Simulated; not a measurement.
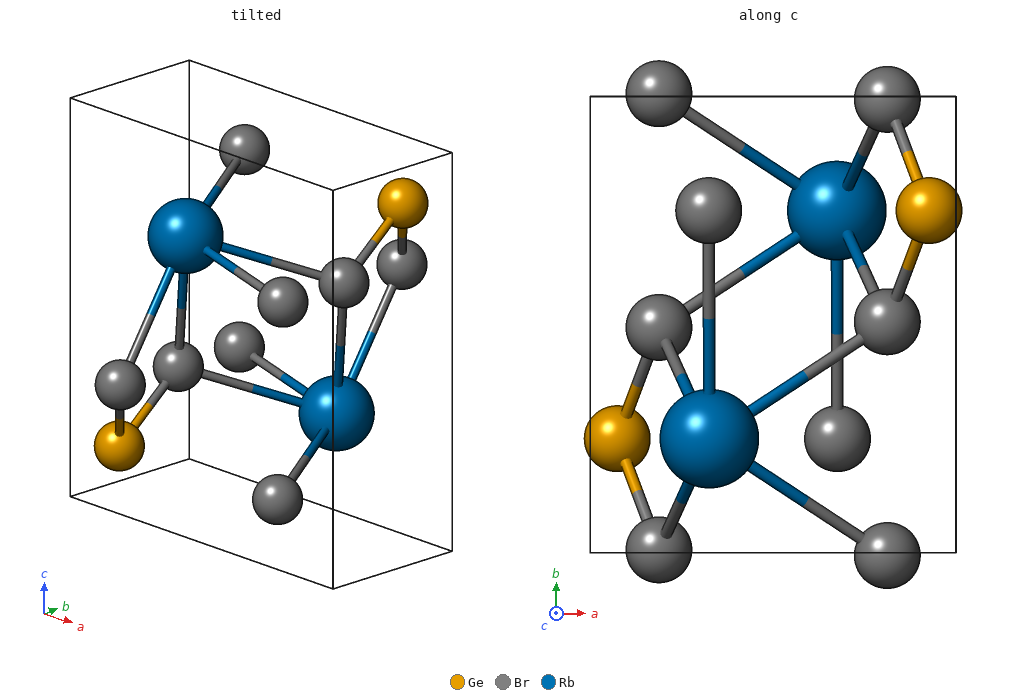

Ball-and-stick drawing of the structure, looking slightly off an axis and along the c axis. The lines enclose the conventional unit cell; boundary atoms appear with their images. Cell: a = 6.05 Å, b = 7.24 Å, c = 8.34 Å, α = 90.00°, β = 106.34°, γ = 90.00°.

What is drawn is a generated cell, made by putting these elements into a known structure type (the compound may or may not exist in this form); it hasn't been relaxed. A calculation with the program used it as input.

In words:

Chemical formula RbGeBr3. Space group P2_1/m (No. 11), lattice primitive monoclinic. The cell has 10 atoms, namely 2 Rb, 2 Ge, 6 Br. Ge sits among three Br in a trigonal pyramidal arrangement at about 2.4 Å. Each Br has three Rb and one Ge (about 3.5 to 3.9 Å to Rb, 2.4 Å to Ge). Each Rb atom is coordinated by nine Br at about 3.5 to 3.9 Å. With all bonds counted the structure is a three-dimensional framework. Leaving out the bonds to Rb, what remains is separate GeBr3 groups.

Method used: DFT, PAW plane waves, r2SCAN. It ran with a cutoff energy of 500 eV, k-points about 0.26 Å⁻¹ apart, Gaussian smearing of 0.042 eV, no spin polarisation.

How large a gap does the method give, if there is one?

An insulator at this level, with a gap of 3.80 eV on the k-mesh.

Predict the Bader charges.

Rb +0.87 e; Ge +0.93 e; Br -0.60 e.

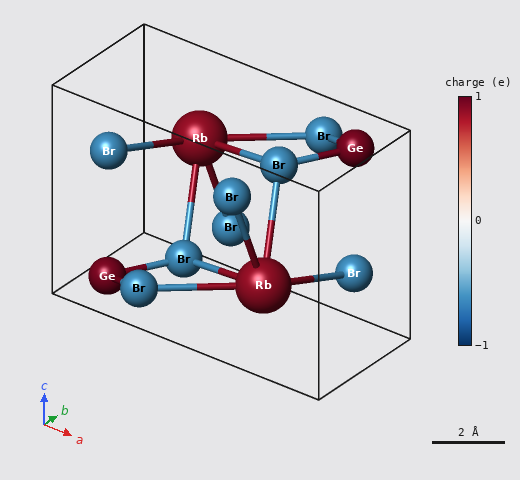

The atoms coloured by those charges. The run's cell of 10 atoms is drawn, so axes and origin can differ from the first picture.

Is this the optimised geometry for these settings?

No. The largest force is 0.87 eV/Å, on Ge. The pressure is 1.7 GPa, so the cell would expand.

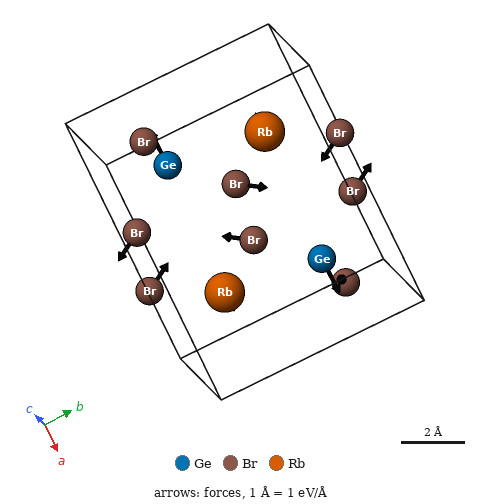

The forces as arrows. The run's cell of 10 atoms is drawn, so axes and origin can differ from the first picture.

The run behind this (10 atoms in its input) took 2.3 min of wall time on one thread (processor not recorded). The program was a development build.
